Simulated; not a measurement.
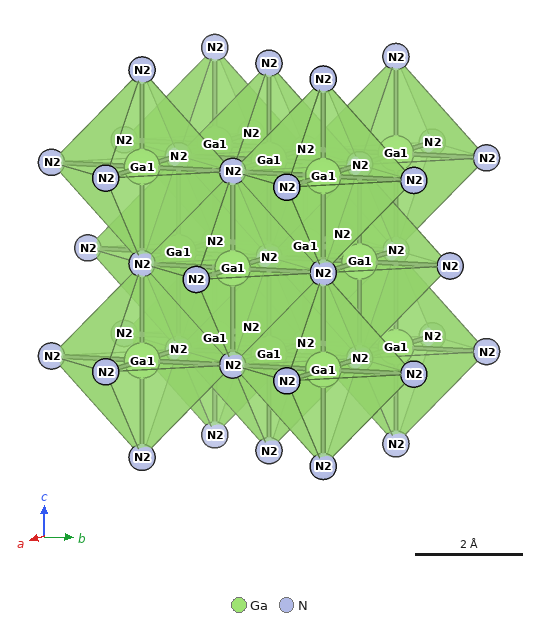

Figure 1. The structure as given in the input (polyhedral view of the cell 4 times as large as that of the calculation, set on its symmetry axes, seen slightly off an axis; polyhedra are completed across the faces of the cell; atoms are numbered from 1 in the order of the input).

**What a change does: single-point calculation on GaN**

System: GaN (2 atoms in the cell).
Method of run A: DFT, PBE, all-electron LAPW, scalar-relativistic, no spin polarisation.

Its volume is 0.64 times that of the source entry. Text and figures count atoms from 1; the logs count them from 0 in places.

Input file, run A:
```yaml
crystal:
  lattice:
    - [0.0, 1.8393059244, 1.8393059244]
    - [1.8393059244, 0.0, 1.8393059244]
    - [1.8393059244, 1.8393059244, 0.0]
  atoms:
    - { symbol: Ga, position: [0.0, 0.0, 0.0] }
    - { symbol: "N", position: [0.5, 0.5, 0.5] }
kpoints:
  mp_grid: { grid: [15, 15, 15] }
scf:
  occupations: { method: fermi_dirac, width: 0.1 }
hamiltonian:
  xc: pbe
  pseudopotentials: { kind: all_electron, lapw: { basis_error: 0.001 } }
output:
  forces: true
  stress: true
  eigenvalues: true
  populations: true
```

Command:
```bash
dft run input.yaml --threads 1 --pin off --max-ram 2048MiB --backend cpu --events-out ev --progress --plain --runs-dir out
```

Hardware: 1 thread of Arm Neoverse V1, 24 GiB of memory available, shared host.

Output, shortened to warnings, some set-up lines, iterations and results (run A):
```
Basis set: ecut = 478.0958276652593 eV, 307 PW (Γ), exchange–correlation at level 2
Symmetry: 48 space group operations
k-points: 120 of 3375
Initial density: superposition of atomic densities (chi_scale 0.1, normalization cell, long waves kept (reshape's long-wave potential 0.00 eV rms))
[...]
SCF iter   1: F=—  HF=-54388.847550 eV  |F-HF|=—  |Δ(HF+E_count)|=         —  Δρ=2.17e-1  dr2=5.07e0  ethr=1.81e-2  ⟨swp⟩=2.0  Hψ=14040  notcnv=0
SCF iter   2: F=—  HF=-54386.378857 eV  |F-HF|=—  |Δ(HF+E_count)|=    2.47e0  Δρ=3.13e-2  dr2=4.41e-2  ethr=1.57e-4  ⟨swp⟩=2.0  Hψ=11326  notcnv=0
SCF iter   3: F=—  HF=-54386.224541 eV  |F-HF|=—  |Δ(HF+E_count)|=         —  Δρ=1.68e-2  dr2=2.26e-2  ethr=1.57e-4  ⟨swp⟩=3.0  Hψ=6846  notcnv=0
SCF iter   4: F=—  HF=-54386.218682 eV  |F-HF|=—  |Δ(HF+E_count)|=   5.86e-3  Δρ=7.36e-3  dr2=3.69e-3  ethr=8.09e-5  ⟨swp⟩=2.0  Hψ=5986  notcnv=0
SCF iter   5: F=—  HF=-54386.218565 eV  |F-HF|=—  |Δ(HF+E_count)|=   1.18e-4  Δρ=6.90e-4  dr2=2.84e-5  ethr=1.32e-5  ⟨swp⟩=2.0  Hψ=5988  notcnv=0
SCF iter   6: F=—  HF=-54386.218585 eV  |F-HF|=—  |Δ(HF+E_count)|=   2.06e-5  Δρ=8.98e-5  dr2=2.70e-7  ethr=1.01e-7  ⟨swp⟩=2.2  Hψ=6021  notcnv=0
SCF iter   7: F=-54386.218585 eV  HF=-54386.218585 eV  |F-HF|=1.20e-9  |Δ(HF+E_count)|=   6.84e-8  Δρ=4.28e-6  dr2=5.50e-10  ethr=9.63e-10  ⟨swp⟩=3.0  Hψ=6434  notcnv=0
SCF 1 converged in 7 iterations: F = -54386.218585 eV  dr2 = 5.50e-10
SCF converged after 7 iterations
Free energy (F): -54386.218585 eV
Harris-Foulkes:  -54386.218585 eV  (|F-HF|=1.20e-9)
Internal energy: -54386.218585 eV  (E = F + TS)
E sigma→0 (E₀):  -54386.218585 eV
Fermi energy:    27.599359 eV
--- Per-component energies (eV) ---
  E_band       = -1092.312387
  E_kinetic    = 55479.990335
  E_xc         = -2260.657531
  E_electrostatic = -107605.551390  (all electrons and nuclei)
  E_smearing   = -0.000000  (= −TS)
  E_closure    = 0.000000  (closes the sum)
  E_atoms      = -54378.687074  (free atoms, spherical and without spin; not in F)
  Σ components = -54386.218585   (vs F -54386.218585, Δ=0.00e0)
  Basis errors (estimates in eV, not in F): energy 3.8e-4 per atom: plane waves 3.5e-4 (1.9e-4 summed), levels above the bands 1.3e-66, relativity 1.5e-8, radial functions 3.2e-5, core shells 1.3e-9; eigenvalues (radial functions only) 1.9e-5; not estimated: angular momenta, meshes, grids; target …
--- Forces (eV/Å), atoms counted from 1 ---
  atom   1  Ga    -0.00000000     0.00000000     0.00000000
  atom   2  N      0.00000000    -0.00000000    -0.00000000
  max |Σ_I F_I| component: 1.83e-29 eV/Å
--- Stress (GPa, compression-positive) ---
      252.915839      -0.000000      -0.000000
       -0.000000     252.915839       0.000000
       -0.000000       0.000000     252.915839
  P = ⅓ Tr σ = 252.9158 GPa (2529.158 kbar)
--- Löwdin populations: 2 sites ---
  site symbol       q [e]
     0     Ga     30.0028
     1      N      7.9533
  spilling = 0.001157 (of n_electrons = 38.000000)
```

For run B the input was changed thus:
```diff
-  pseudopotentials: { kind: all_electron, lapw: { basis_error: 0.001 } }
+  pseudopotentials: { kind: nc }
-  populations: true
```

How does run B compare with run A?

The total energies belong to different models, so their difference says nothing on which is more stable or more accurate. The pressure goes from 252.92 to 254.12 GPa. The number of SCF iterations is the same. The plane waves at Γ go from 307 to 1243. On the same kind of shared host run B took about 0.32 times as long.

Output, shortened to warnings, some set-up lines, iterations and results (run B):
```
Basis set: ecut = 1240 eV, 1243 PW (Γ), exchange–correlation on 60×60×60 points (8 copies of the dense FFT grid, shifted against one another)
Symmetry: 48 space group operations
k-points: 120 of 3375
Initial density: superposition of atomic densities (chi_scale 0.1, normalization cell, long waves kept (reshape's long-wave potential 0.00 eV rms))
[...]
SCF iter   1: F=—  HF=-2372.852154 eV  |F-HF|=—  |Δ(HF+E_count)|=         —  Δρ=1.87e-1  dr2=3.51e0  ethr=3.10e-3  ⟨swp⟩=5.3  Hψ=9519  notcnv=0
SCF iter   2: F=—  HF=-2371.703059 eV  |F-HF|=—  |Δ(HF+E_count)|=    1.15e0  Δρ=5.36e-2  dr2=1.32e-1  ethr=3.10e-3  ⟨swp⟩=3.0  Hψ=4542  notcnv=0
SCF iter   3: F=—  HF=-2371.671711 eV  |F-HF|=—  |Δ(HF+E_count)|=   3.13e-2  Δρ=2.02e-2  dr2=1.54e-2  ethr=7.34e-4  ⟨swp⟩=2.2  Hψ=2749  notcnv=0
SCF iter   4: F=—  HF=-2371.673286 eV  |F-HF|=—  |Δ(HF+E_count)|=   1.57e-3  Δρ=3.23e-3  dr2=3.81e-4  ethr=8.54e-5  ⟨swp⟩=1.0  Hψ=1560  notcnv=0
SCF iter   5: F=—  HF=-2371.673364 eV  |F-HF|=—  |Δ(HF+E_count)|=   7.84e-5  Δρ=2.94e-4  dr2=2.00e-6  ethr=2.12e-6  ⟨swp⟩=2.3  Hψ=2658  notcnv=0
SCF iter   6: F=—  HF=-2371.673366 eV  |F-HF|=—  |Δ(HF+E_count)|=   2.04e-6  Δρ=7.64e-5  dr2=2.39e-7  ethr=5.56e-10  ⟨swp⟩=7.9  Hψ=9106  notcnv=0
SCF iter   7: F=-2371.673366 eV  HF=-2371.673366 eV  |F-HF|=1.40e-9  |Δ(HF+E_count)|=   6.24e-8  Δρ=8.08e-6  dr2=2.87e-9  ethr=5.56e-10  ⟨swp⟩=4.3  Hψ=5498  notcnv=0
SCF 1 converged in 7 iterations: F = -2371.673366 eV  dr2 = 2.87e-9
SCF converged after 7 iterations
Free energy (F): -2371.673366 eV
Harris-Foulkes:  -2371.673366 eV  (|F-HF|=1.40e-9)
Internal energy: -2371.673366 eV  (E = F + TS)
E sigma→0 (E₀):  -2371.673366 eV
Fermi energy:    26.104712 eV
--- Per-component energies (eV) ---
  E_band       = 220.305591
  E_kinetic    = 1960.556332
  E_local      = -1156.177922  (includes V_loc(G=0)·N_el)
  E_nonlocal   = -850.964472
  E_hartree    = 372.993594
  E_xc         = -679.943935
  E_vxc        = -479.094945  (∫ρ·V_xc dr)
  E_ewald      = -2018.136964
  E_smearing   = -0.000000  (= −TS)
  E_closure    = 0.000000  (closes the sum)
  Σ components = -2371.673366   (vs F -2371.673366, Δ=0.00e0)
--- Forces (eV/Å), atoms counted from 1 ---
  atom   1  Ga    -0.00000000     0.00000000     0.00000000
  atom   2  N      0.00000000    -0.00000000     0.00000000
  max |Σ_I F_I| component: 5.59e-30 eV/Å
--- Stress (GPa, compression-positive) ---
      254.116166      -0.000000       0.000000
       -0.000000     254.116166      -0.000000
        0.000000      -0.000000     254.116166
  P = ⅓ Tr σ = 254.1162 GPa (2541.162 kbar)
```

The two runs side by side:

```tsv
quantity	run A	run B
outcome	converged	converged
free energy per atom (eV)	−27193.1093	−1185.8367
gap on the mesh (eV)	3.85	3.86
pressure (GPa)	252.92	254.12
largest force (eV/Å)	0.000	0.000
SCF iterations	7	7
irreducible k-points	120	120
plane waves at Γ	307	1243
wall time (shared host)	19 s	6.3 s
```

For run A: The cell is under a pressure of 253 GPa at this level, so it is not at its volume of zero pressure. For run B: The cell is under a pressure of 254 GPa at this level, so it is not at its volume of zero pressure.
